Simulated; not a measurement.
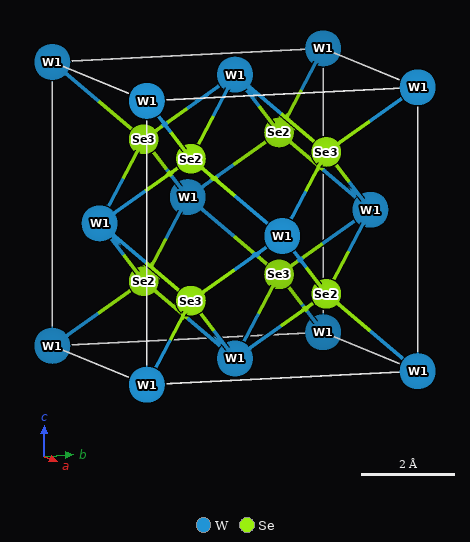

Fig. 1: The structure (ball-and-stick view of the cell 4 times as large as that of the calculation, set on its symmetry axes, seen slightly off an axis; atoms are numbered from 1 in the order of the input). An atom can appear more than once, as a periodic image. Near neighbours in the periodic cell (some may lie outside the picture): W has 8 Se at 2.68 Å; Se has 4 W at 2.68 Å.

**WSe₂: Wannier-function calculation**

The run: Wannier-function calculation of WSe₂ (Fm-3m, 3 atoms in the cell). Method and program: maximally localised Wannier functions of r2SCAN bands, plane waves, PAW, no spin polarisation.

The structure was built on a prototype by a generator. The geometry comes from this level: r2SCAN. It belongs to a series of runs on one base structure; here: anion p. Figures and captions count atoms from 1; the log counts them from 0 in places.

What the program printed:
```
scf.n_extra_bands = 6 over 23 filled bands (N_el = 46.0): the run solves 29 bands
Engine: dft, aarch64-unknown-linux-gnu
Pseudopotentials: kind: paw
Pseudopotential: W, paw, valence charge 14, recommended cutoff 500 eV (meta_gga), W.paw
Pseudopotential: Se, paw, valence charge 16, recommended cutoff 500 eV (meta_gga), Se.paw
Functional definition: r2SCAN
  parameter k0 = 0.174
  parameter k1 = 0.065
  parameter a1 = 4.9479
  exchange = r2scan_x(k0 = k0, k1 = k1, a1 = a1)
  correlation = r2scan_c
Crystal: 3 atoms, lattice volume = 59.150 Å³
Basis set: ecut = 500 eV, 1459 PW (Γ), exchange–correlation on 128×128×128 points (64 copies of the dense FFT grid, shifted against one another)
Bands: 29, of which v1, the nominal top of the filled ones, is band 23 counted from 1 (22 counted from 0)
Symmetry: 48 space group operations
Space group: Fm-3m (ITA 225), of the structure as read, at distance tolerance 3.9e-5 Å
k-points: 16 of 216
Non-local potential: W, projectors of the file, l = 0: 3, l = 1: 2, l = 2: 2, l = 3: 1
Non-local potential: Se, projectors of the file, l = 0: 2, l = 1: 2, l = 2: 3, l = 3: 1
PAW form: soft (Blöchl's): semilocal exchange-correlation on the pseudo side does not see the compensation charge
PAW frozen core: W, regenerated for the run's functional (the file was generated under x = pbe(κ = 0.804, μ = 0.2195149727645171), c = pbe(β = 0.06672455060314922))
PAW frozen core: Se, regenerated for the run's functional (the file was generated under x = pbe(κ = 0.804, μ = 0.2195149727645171), c = pbe(β = 0.06672455060314922))
PAW one-centre angular grid: W, 590 points (default); XC on 160 Gauss nodes
PAW one-centre angular grid: Se, 590 points (default); XC on 160 Gauss nodes
Initial density: superposition of atomic densities (neutral atoms: chi_scale 0, normalization atom), corrected by the library's trained network
Initial wavefunctions: pseudopotential atomic-orbital guess
Functional: x = r2scan, c = r2scan; τ floored in thin density (d = 2e-4 eV/Å³)
SCF iter   1: F=—  HF=-21352.652510 eV  |F-HF|=—  |Δ(HF+E_count)|=         —  Δρ=6.70e-3  dr2=1.80e-2  dr2_τ=3.52e-2  ethr=1.77e-3  ⟨swp⟩=6.1  Hψ=1920  notcnv=0
preconditioner: auto → LDOS  [insulator: Δε(μ)=0.099 eV  Ē_g=9.669 eV  σ=0.020 eV  W_gap=0.57  n_scr=14 (ndim 8)  ℏωp=20.5 eV  f_vac=0.054  D(μ)=6.59/eV (n_scr^D=88)  ε∞_Penn≈5.5  β→1.0]
SCF iter   2: F=—  HF=-21352.713209 eV  |F-HF|=—  |Δ(HF+E_count)|=   6.07e-2  Δρ=2.63e-3  dr2=1.80e-3  dr2_τ=1.95e-4  ethr=3.92e-5  ⟨swp⟩=2.9  Hψ=1059  notcnv=0  defer=16
SCF iter   3: F=—  HF=-21352.716495 eV  |F-HF|=—  |Δ(HF+E_count)|=   3.29e-3  Δρ=1.41e-3  dr2=9.52e-4  dr2_τ=5.73e-5  ethr=3.92e-6  ⟨swp⟩=2.0  Hψ=880  notcnv=0  defer=16
SCF iter   4: F=—  HF=-21352.717085 eV  |F-HF|=—  |Δ(HF+E_count)|=   5.91e-4  Δρ=5.55e-4  dr2=1.72e-4  dr2_τ=1.71e-5  ethr=2.07e-6  ⟨swp⟩=2.0  Hψ=880  notcnv=0  defer=16
SCF iter   5: F=—  HF=-21352.717235 eV  |F-HF|=—  |Δ(HF+E_count)|=   1.49e-4  Δρ=2.28e-4  dr2=3.80e-5  dr2_τ=9.32e-7  ethr=3.74e-7  ⟨swp⟩=2.0  Hψ=800  notcnv=0  defer=16
SCF iter   6: F=—  HF=-21352.717256 eV  |F-HF|=—  |Δ(HF+E_count)|=   2.07e-5  Δρ=1.13e-4  dr2=1.50e-5  dr2_τ=2.74e-7  ethr=8.25e-8  ⟨swp⟩=2.0  Hψ=572  notcnv=0  defer=16
SCF iter   7: F=—  HF=-21352.717254 eV  |F-HF|=—  |Δ(HF+E_count)|=   1.95e-6  Δρ=2.08e-5  dr2=1.89e-7  dr2_τ=9.44e-9  ethr=3.26e-8  ⟨swp⟩=2.0  Hψ=537  notcnv=0  defer=16
SCF iter   8: F=-21352.717254 eV  HF=-21352.717254 eV  |F-HF|=7.92e-9  |Δ(HF+E_count)|=   1.84e-7  Δρ=4.81e-6  dr2=1.10e-8  dr2_τ=3.02e-10  ethr=2.17e-10  ⟨swp⟩=7.4  Hψ=1350  notcnv=0
SCF 1 converged in 8 iterations: F = -21352.717254 eV  dr2 = 1.10e-8
  greatest PAW one-centre occupation: 1.000 electrons in one spin orbital (limit 2), on the Se atom at site 2 (counted from 0), in its partial waves of l = 2
NSCF: frozen V_eff on 62 k-points
NSCF: frozen V_eff on 19 k-points
the Wannier pass solved 19 of the 216 points of its mesh, and has the states at the others by symmetry: states obtained by the crystal's operations at points that were solved too leave a residual of 2.12e-13 eV (read by the count's bands and the next), within 4.17e-6 eV
NSCF: frozen V_eff on 19 k-points
the Wannier pass solved 19 of the 216 points of its mesh, and has the states at the others by symmetry: states obtained by the crystal's operations at points that were solved too leave a residual of 2.59e-13 eV (read by the count's bands and the next), within 4.17e-6 eV
SCF converged after 8 iterations
Free energy (F): -21352.717254 eV
Harris-Foulkes:  -21352.717254 eV  (|F-HF|=7.92e-9)
Internal energy: -21352.709440 eV  (E = F + TS)
E sigma→0 (E₀):  -21352.713347 eV
Entropy (-TS):   -0.007814 eV (-2.605 meV/atom)
Fermi energy:    13.561138 eV
--- Per-component energies (eV) ---
  E_band       = -851.161558
  E_kinetic    = 689.192575
  E_local      = -5209.880751  (includes V_loc(G=0)·N_el)
  E_nonlocal   = -1185.611796
  E_hartree    = 2512.138120
  E_xc         = -444.886494
  E_vxc        = -470.428034  (∫ρ·V_xc dr)
  E_paw        = -12444.901574  (= ΣΔE_a)
  E_vpaw       = 277.631896  (= ΣTr[D̂ρ^β])
  E_aug_tail   = -0.000451  (compensation charges beyond the density's cutoff)
  E_vtau       = 23.657841  (kinetic-family band-sum trace: ∫τ·v_τ [+ j·A + Jᵃ·Aᵃ] dr)
  E_ewald      = -5264.641580
  E_core_change = -4.117489  (= ΣΔE_core)
  E_smearing   = -0.007814  (= −TS)
  E_closure    = 0.000000  (closes the sum)
  Σ components = -21352.717254   (vs F -21352.717254, Δ=0.00e0)
--- Band table (eV; the first three rows and the last of 16) ---
  k-point 0: bands = ["-62.5346", "-35.4320", "-35.4320", "-35.4316", "-35.4316", "-35.4316", "-35.4253", "-35.4253", "-35.4253", "-35.4164", "-35.4164", "-26.1373", "-26.1373", "-26.1373", "-2.7459", "1.7470", "7.4582", "7.4582", "7.4582", "12.7228", "12.7228", "13.0303", "13.0303", "13.0303", "18.1608", "18.1608", "18.1608", "18.2114", "18.2114"]
  k-point 1: bands = ["-62.5346", "-35.4312", "-35.4312", "-35.4309", "-35.4309", "-35.4309", "-35.4257", "-35.4257", "-35.4257", "-35.4174", "-35.4174", "-26.1424", "-26.1381", "-26.1381", "-2.4747", "1.2519", "7.6572", "7.6572", "8.2378", "11.6091", "11.6091", "11.7994", "13.8350", "13.8350", "16.0615", "17.3731", "17.3731", "19.1945", "19.5857"]
  k-point 2: bands = ["-62.5345", "-35.4300", "-35.4300", "-35.4292", "-35.4281", "-35.4281", "-35.4267", "-35.4267", "-35.4266", "-35.4203", "-35.4203", "-26.1524", "-26.1397", "-26.1397", "-1.7529", "0.2993", "8.1293", "8.1293", "9.4611", "10.1222", "10.7147", "10.7147", "13.5681", "13.5681", "15.1704", "17.6094", "17.6094", "19.9304", "21.3751"]
  k-point 15: bands = ["-62.5344", "-35.4300", "-35.4299", "-35.4289", "-35.4283", "-35.4279", "-35.4274", "-35.4271", "-35.4257", "-35.4211", "-35.4184", "-26.1546", "-26.1480", "-26.1447", "-0.6862", "-0.2699", "6.0278", "7.3684", "8.9270", "10.4237", "11.1774", "13.1606", "13.8158", "14.5050", "15.4558", "16.1967", "17.9088", "19.0288", "21.0959"]
Wannier search: line search 1 of at most 3000: gauge-dependent spread (as the search counts it) 1.7821272 Å², largest recent change 6.5e-2 Å² and fall left 8.2e-5 Å² against conv_tol 1.0e-8 Å², 0 stops escaped
```

File rho_z.tsv:
```
# z_ang	rho[e/angstrom^3]
# format = dft-planar-average/11
# lattice	0.000000000	3.092483256	3.092483256
# lattice	3.092483256	0.000000000	3.092483256
# lattice	3.092483256	3.092483256	0.000000000
# sites	3
# site	74	0.000000000	0.000000000	0.000000000
# site	34	1.546241628	1.546241628	1.546241628
# site	34	4.638724885	4.638724885	4.638724885
0.000000	8.203201e-1
0.136670	8.197714e-1
0.273339	8.187107e-1
0.410009	8.222441e-1
0.546679	8.517809e-1
0.683349	9.425254e-1
0.820018	1.101946e0
0.956688	1.263741e0
1.093358	1.310052e0
1.230028	1.174966e0
1.366697	9.133975e-1
1.503367	6.426214e-1
1.640037	4.416875e-1
1.776707	3.218077e-1
1.913376	2.601738e-1
2.050046	2.338327e-1
2.186716	2.272015e-1
2.323386	2.338327e-1
2.460055	2.601738e-1
2.596725	3.218077e-1
2.733395	4.416875e-1
2.870065	6.426214e-1
3.006734	9.133975e-1
3.143404	1.174966e0
3.280074	1.310052e0
3.416744	1.263741e0
3.553413	1.101946e0
3.690083	9.425254e-1
3.826753	8.517809e-1
3.963423	8.222441e-1
4.100092	8.187107e-1
4.236762	8.197714e-1
```

File wannier.spreads.toml:
```
omega_i_ang2 = 18.6396445374575
omega_d_ang2 = 0.03357039939234252
omega_od_ang2 = 1.2762927414288827
omega_total_ang2 = 19.949507678278724
least_projectability = 0.5446830057800741
b_vectors_match_mmn = true
n_iter = 28
converged = true
rejected_fitted_steps = 0

[[wannier]]
r = [1.4254041888524838, 1.666256097784417, 1.7833336798691983]
spread = 3.3240088803002354

[[wannier]]
r = [4.759560067275005, 4.401631523758974, 4.518713197293761]
spread = 3.3240089734558893

[[wannier]]
r = [1.4254074187683599, 1.3091480003833844, 1.426229932167872]
spread = 3.3240090535851765

[[wannier]]
r = [4.7595600135396925, 4.758736257715105, 4.875818352273063]
spread = 3.324009350161532

[[wannier]]
r = [4.402351205960629, 4.761605593588098, 4.515844356564754]
spread = 3.3267354785261887

[[wannier]]
r = [1.7826164910942743, 1.6691195547612057, 1.423362688742983]
spread = 3.3267359422499148

[[curvature_check]]
after_line_search = 8
omega_tilde_before_ang2 = 1.78201370284392
krylov_steps = 46
lowest_ritz_value_ang2 = -0.5333652325370215
residual_ang2 = 1.001411546971234e-9
settled = true
first_negative_step = 3
curvature_along_ang2 = -0.5324814003407263
angle_rad = 1.1749791319855554
omega_tilde_after_ang2 = 1.3977536829280284
outcome = "escaped"

[[curvature_check]]
after_line_search = 28
omega_tilde_before_ang2 = 1.3098631408212253
krylov_steps = 29
lowest_ritz_value_ang2 = 0.11291195285219767
residual_ang2 = 3.460632033092194e-10
settled = true
outcome = "no-negative-curvature"
```

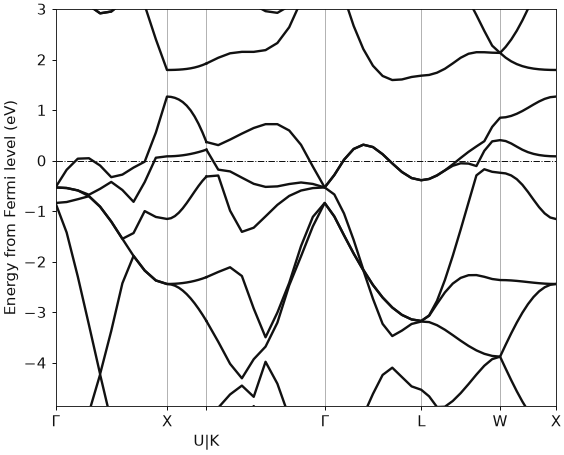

Fig. 2: Band structure along Γ–X–U|K–Γ–L–W–X, with energies from the Fermi level. Bands cross the Fermi level: a metal at this level of theory.

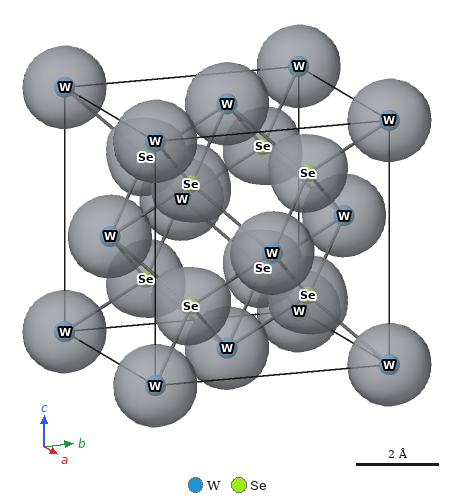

Fig. 3: Isosurface of the valence pseudo-density at 0.6 e/Å³ (grey), seen slightly off an axis. Sticks mark near contacts. The outline is the cell set on symmetry axes. At this value the density breaks into separate islands; it holds about 75 % of the electrons treated as valence (semicore included). It is pinched off along the W–Se (2.68 Å) contacts. On the grid the lowest density along these lines, outside the cores, is 0.42 e/Å³ (W–Se, 2.68 Å). The plotted fields are those of the smooth pseudo-waves, so they aren't physical inside the PAW spheres.

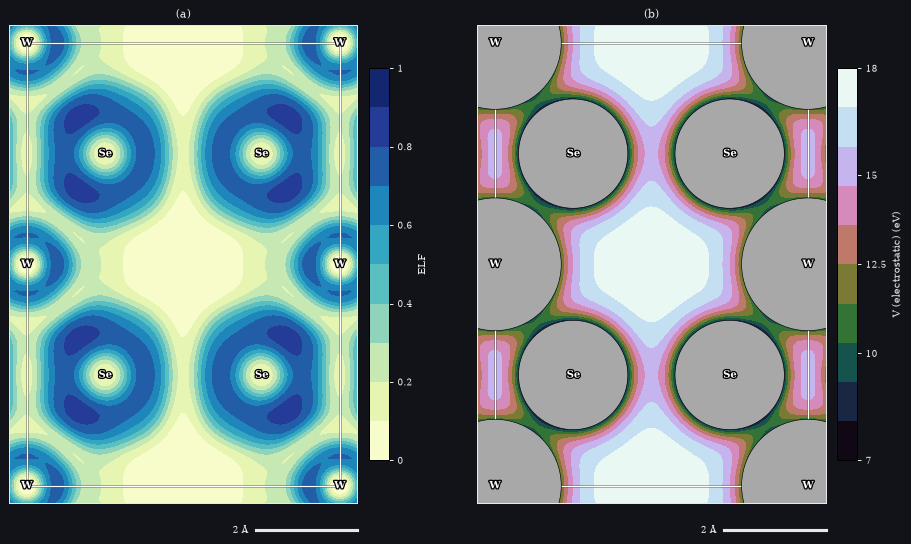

Fig. 4: (a) electron localisation function; (b) electrostatic potential energy of an electron on the (101) plane of the conventional cell. Grey discs, where drawn, cover atomic cores. W–Se (2.68 Å): the ELF is about 0.50 at the midpoint. The strong features right at W lie inside the PAW spheres (semicore, d or f shells) and say nothing about bonding. Outside the cores the potential energy rises away from the atoms and is highest about 2.6 Å from the nearest atoms; outside the discs it spans about 10 eV, and its zero is arbitrary.

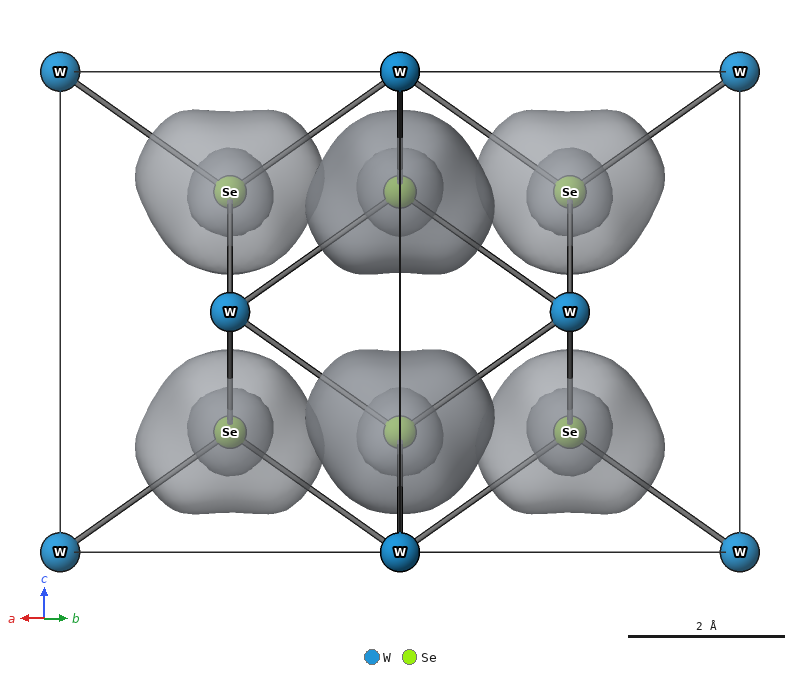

Fig. 5: Isosurface of the ELF at 0.65 (grey), seen along [110]. Core shells and regions of very low density are left out. Sticks mark near contacts. The outline is the cell set on symmetry axes. Values along some short contacts: W–Se (2.68 Å): the ELF is about 0.50 at the midpoint.

This output came from the following input.

Input:
```yaml
crystal:
  lattice:
    - [0.0, 3.0924832564, 3.0924832564]
    - [3.0924832564, 0.0, 3.0924832564]
    - [3.0924832564, 3.0924832564, 0.0]
  atoms:
    - { symbol: W, position: [0.0, 0.0, 0.0] }
    - { symbol: Se, position: [0.25, 0.25, 0.25] }
    - { symbol: Se, position: [0.75, 0.75, 0.75] }
kpoints:
  mp_grid: { grid: [6, 6, 6] }
  band_path:
    path:
      - [[0.0, 0.0, 0.0], [0.5, 0.0, 0.5], [0.625, 0.25, 0.625]]
      - [[0.375, 0.375, 0.75], [0.0, 0.0, 0.0], [0.5, 0.5, 0.5], [0.5, 0.25, 0.75], [0.5, 0.0, 0.5]]
    npoints: 10
hamiltonian:
  xc: r2scan
scf:
  occupations: { method: fermi_dirac, width: 0.02 }
  n_extra_bands: 6
output:
  forces: false
  stress: false
  eigenvalues: true
  wannier:
    kmesh: [6, 6, 6]
    projections: [{ species: Se, l: p, shell: 4 }]
    minimise: true
    write_hr: true
    conv_tol: 1.0e-08
    max_iter: 3000
  write_density: true
  write_potential: true
  elf: true
  volumetric_format: npy
```

File wannier.win:
```
! dft wannier90 interface
! projections by site (counted from 0) and shell: 1 4P, 2 4P
! states of the run's bands (counted from 1): combinations of 17-24
! their least projectability: 0.5447
num_bands = 6
num_wann  = 6
num_iter  = 2000
conv_tol = 1e-8
conv_window = 5
guiding_centres = true
write_hr = true

begin unit_cell_cart
Ang
                      0.0             3.0924832564             3.0924832564
             3.0924832564                      0.0             3.0924832564
             3.0924832564             3.0924832564                      0.0
end unit_cell_cart

begin atoms_frac
W                        0.0                      0.0                      0.0
Se                      0.25                     0.25                     0.25
Se                      0.75                     0.75                     0.75
end atoms_frac

mp_grid = 6 6 6
```

Run as:
```bash
dft run input.yaml --threads 4 --pin off --max-ram 3686MiB --backend cpu --events-out ev --progress --plain --runs-dir out
```

Key numbers:

- outcome: converged
- space group (tolerance 0.01 Å): Fm-3m (225)
- electrons treated: 46
- free energy: −21352.7173 eV
- total spread of the Wannier functions: 19.950 Å²
- Fermi energy: 13.561 eV
- band gap: none (metallic)
- hardware: 4 threads of Arm Neoverse V1, 24 GiB of memory available, shared host
- wall time: 6.6 s (CPU time 24 s)
- peak memory: 0.57 GiB

Notes:

Spin–orbit coupling is left out, which matters for W.
